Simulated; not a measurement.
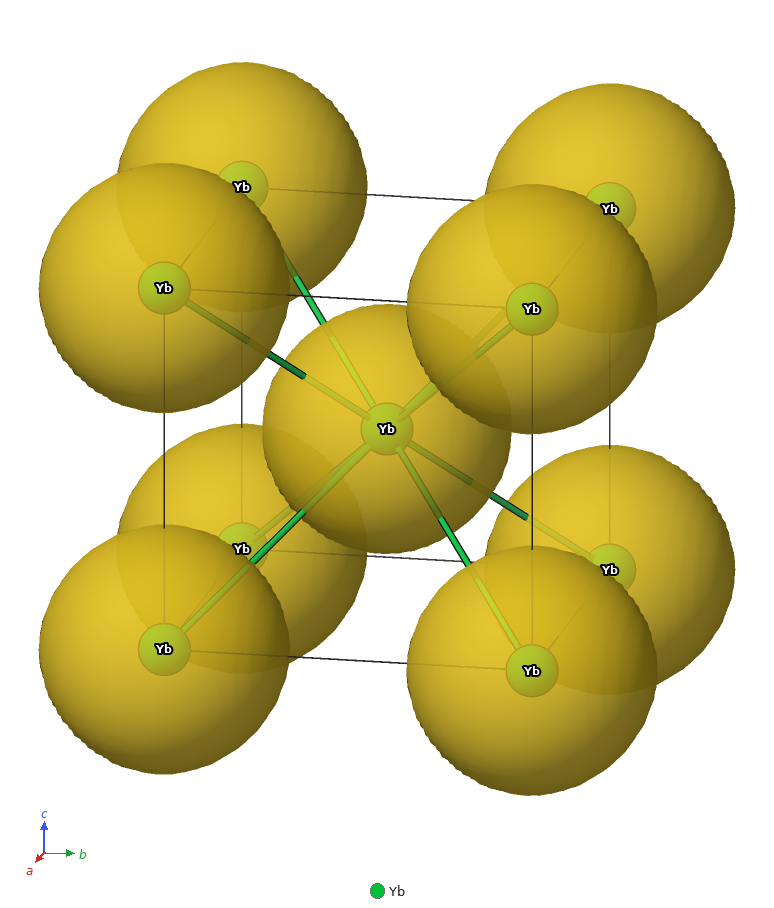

Yb. Isosurface of the valence charge density (pseudo) at 0.15 e/Å³ (yellow), seen slightly off an axis. Sticks mark near contacts.

Space group Im-3m; set up as Yb, bcc; a generated structure, not necessarily the stable one; changed on purpose from its base cell (volume × 0.88); computed pressure about 3 GPa in this cell; computed without spin polarisation; no Hubbard U on the f states and no spin–orbit coupling.

Level of theory: DFT, revPBE, plane waves (420 eV) with PAW, scalar-relativistic.

```xyz
2
Lattice="4.0190 0.0000 0.0000 0.0000 4.0190 0.0000 0.0000 0.0000 4.0190" Properties=species:S:1:pos:R:3 pbc="T T T"
Yb    0.0000    0.0000    0.0000
Yb    2.0095    2.0095    2.0095
```

> What does this surface tell about the bonding?

At this value the density breaks into separate islands; it holds about 90 % of the electrons treated as valence (semicore included). It bridges none of the near contacts. It is pinched off along the shortest Yb–Yb (3.48 Å) contacts. On the grid the lowest density along these lines, outside the cores, is 0.09 e/Å³ (Yb–Yb, 3.48 Å).

> Metal or insulator at this level of theory?

It has no gap at the Fermi level at this level of theory.

The revPBE equation of state behind this took 1.4 s (wall time) on 2 threads (processor not recorded). The program was a development build.
